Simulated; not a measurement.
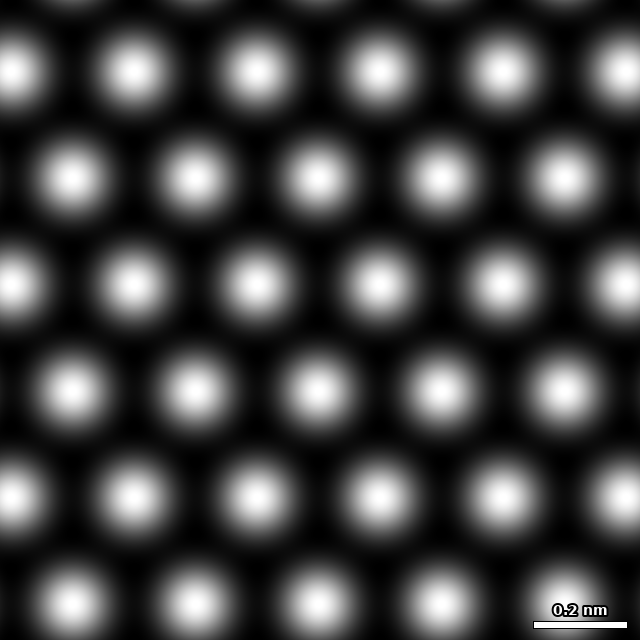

Z-contrast image of Ti (Im-3m, No. 229) along [111]. Simulation: incoherent imaging, intensity Z^1.8 per atom, probe width 1.30 Å, thin sample. The probe carries 25 % of its weight in a tail 2.5 times as wide. Structure used: a calculation's starting geometry; the starting structure was generated, so it need not be a known form of this composition.

> Interpret the image.

The columns repeat on a hexagonal net with a repeat of 2.69 Å (plane group p6mm). All columns are alike (Ti). The shortest distance between visible columns is 2.69 Å in projection. Along the beam the structure repeats every 2.85 Å (by the cell; the image doesn't show it).

Run time: a run of the calculation behind this took 12 s on 2 threads of Arm Neoverse V2, with a peak memory of 0.45 GiB. The host was shared, so the time is rough. The program was a development build.
